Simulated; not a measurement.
```yaml
crystal:
  lattice:
    - [3.21200, 0.00000, 0.00000]
    - [0.00000, 3.21200, 0.00000]
    - [0.00000, 0.00000, 7.88000]
  atoms:
    - { symbol: Si, position: [0.00000, 0.00000, 0.33445] }
    - { symbol: Si, position: [0.50000, 0.50000, 0.83445] }
    - { symbol: Si, position: [0.00000, 0.00000, 0.66555] }
    - { symbol: Si, position: [0.50000, 0.50000, 0.16555] }
    - { symbol: W, position: [0.00000, 0.00000, 0.00000] }
    - { symbol: W, position: [0.50000, 0.50000, 0.50000] }
```

Space group I4/mmm; computed pressure about −3 GPa in this cell.

These are results of an electronic-structure code, DFT, r2SCAN, plane-wave PAW, default files, scalar-relativistic, not measurements.

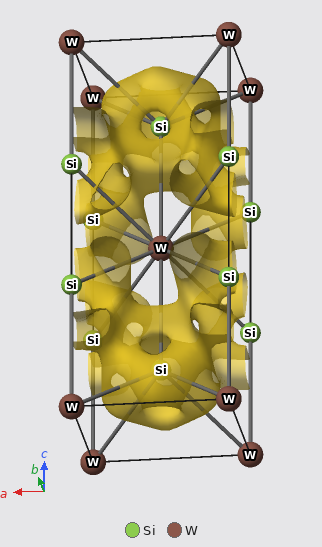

Si₂W. Isosurface of the ELF at 0.55 (yellow), seen at an oblique angle. Only the valence region is drawn (cores and ρ < 0.01 e/Å³ removed). Sticks mark near contacts.

In a PAW calculation such maps are meaningful between the atoms, not at the nuclei.

Where are the electrons localised?

The ELF exceeds this value in sheets that run through the cell in two directions, counted in one cell of 6 atoms. Any copies at cell faces, edges or corners count once.

Values along some short contacts:
Si–W (2.62 Å): the ELF peaks at about 0.75 in the valence shell of Si, 0.9 Å from its nucleus, and is about 0.45 at the midpoint.

Metal or insulator at this level of theory?

It is metallic or semimetallic at this level of theory: no gap opens.

The run behind this (3 atoms in its input) took 31 s (wall time) on one thread of Arm Neoverse V2, with a peak memory of 0.66 GiB. Launch command: `dft run input.yaml --threads 1 --pin off --max-ram 3072MiB --backend cpu --events-out ev --progress --plain --runs-dir out`. The host was shared, so the time is rough. The program was a development build.
